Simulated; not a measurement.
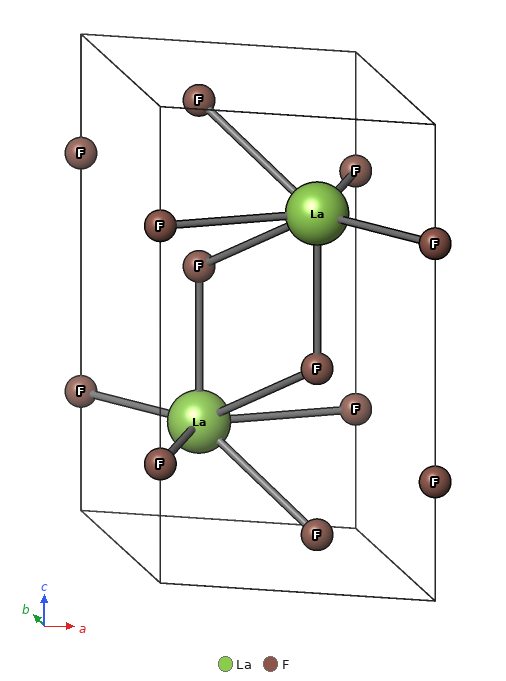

A ball-and-stick rendering, viewed slightly off an axis. The frame is the conventional unit cell; atoms at its boundary are shown with their periodic copies.

Lattice: a = 4.302 Å, b = 4.302 Å, c = 7.523 Å, α = 90.00°, β = 90.00°, γ = 120.00°.

A stick is drawn for F–La up to 3.09 Å (cut-off distances).

Work out the formula from the picture.

LaF3. The cell holds 2 La, 6 F, counting shared atoms by their share.

Identify the space group.

P6_3/mmc (No. 194), with La on 2c, F on 2b and F on 4f.

In how many dimensions do the bonds extend?

The bonds build a three-dimensional framework.

The starting point was a structure type known for this compound. It was relaxed at fixed volume with DFT PBE, scalar-relativistic, plane waves, PAW.

At this level of theory the cell isn't at rest (stretched, at -6 GPa), so its distances can differ from those at equilibrium, the more so the softer the solid.

Cost: the PBE fixed-volume relaxation behind this (8 atoms in its input) needed 3.1 s on 4 threads of AMD EPYC 9B45 (Zen 5), with a peak memory of 0.57 GiB. The host was shared, so the time is rough. The program was a development build.
